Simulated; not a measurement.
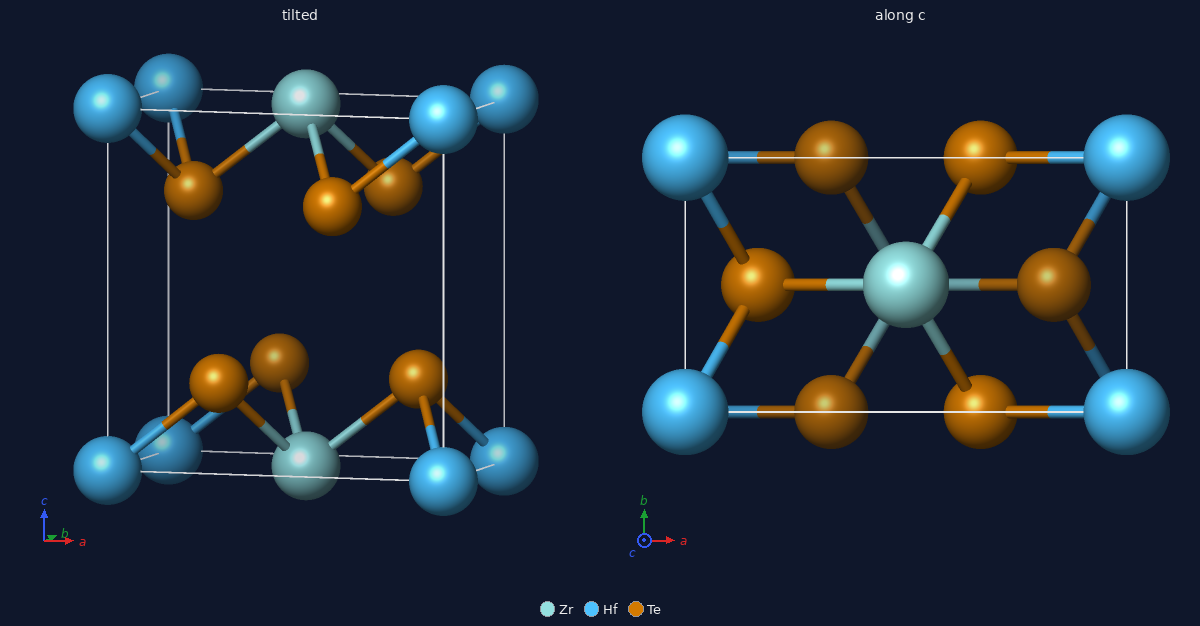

We look at a ball-and-stick model of the crystal slightly off an axis and along the c axis. One conventional unit cell is framed, with atoms on its boundary repeated. Cell: a = 6.90 Å, b = 3.97 Å, c = 7.13 Å, α = 90.00°, β = 90.00°, γ = 90.00°.

The structure comes from a structure type filled with these elements by a generator (whether the compound takes this form wasn't checked). Earlier steps of the study, as a rule a relaxation of our own, may have changed the cell and positions, so they can lie some per cent off the listed ones. An electronic-structure calculation with the program was run on it.

Explain the picture.

The solid is HfZrTe₄. The structure has P2/m (No. 10) symmetry and a primitive monoclinic lattice. The cell comprises 1 formula unit: 1 Hf, 1 Zr, 4 Te. The coordination shell of Zr holds six Te in an octahedral arrangement at about 2.9 Å. The Hf atoms are each bonded to six Te in an octahedral arrangement at about 2.9 Å. Te takes two kinds of site: 2n with two Hf and one Zr in a trigonal pyramidal arrangement (about 2.9 Å to Hf, 2.9 Å to Zr); 2m with two Zr and one Hf in a trigonal pyramidal arrangement (about 2.9 Å to Zr, 2.9 Å to Hf). The bonds build HfZrTe4 layers parallel to (001).

Run with DFT PBE, scalar-relativistic, plane waves, PAW and these settings: a kinetic-energy cutoff of 420 eV, k-point mesh 6×10×6, Gaussian smearing of 0.1 eV, no spin polarisation.

Classify it as metallic or gapped, with the value.

A metal: bands cross the Fermi level.

State the Bader charges by element.

Hf +1.68 e; Zr +1.63 e; Te -0.83 e.

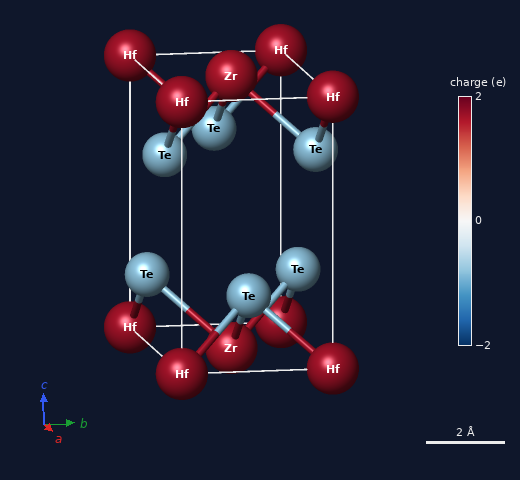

The atoms coloured by those charges. The run's cell of 6 atoms is drawn.

Does the calculation find this structure at rest?

Yes. All forces vanish to within 0.01 eV/Å. The pressure is 0.0 GPa, close to zero.

Timing: the PBE single point behind this (6 atoms in its input) took 86 s on 4 threads of Arm Neoverse V2, with a peak memory of 2 GiB. Command: `dft run input.yaml --threads 4 --pin off --max-ram 8192MiB --backend cpu --events-out ev --progress --plain --runs-dir out`. The host was shared, and the program was a development build.
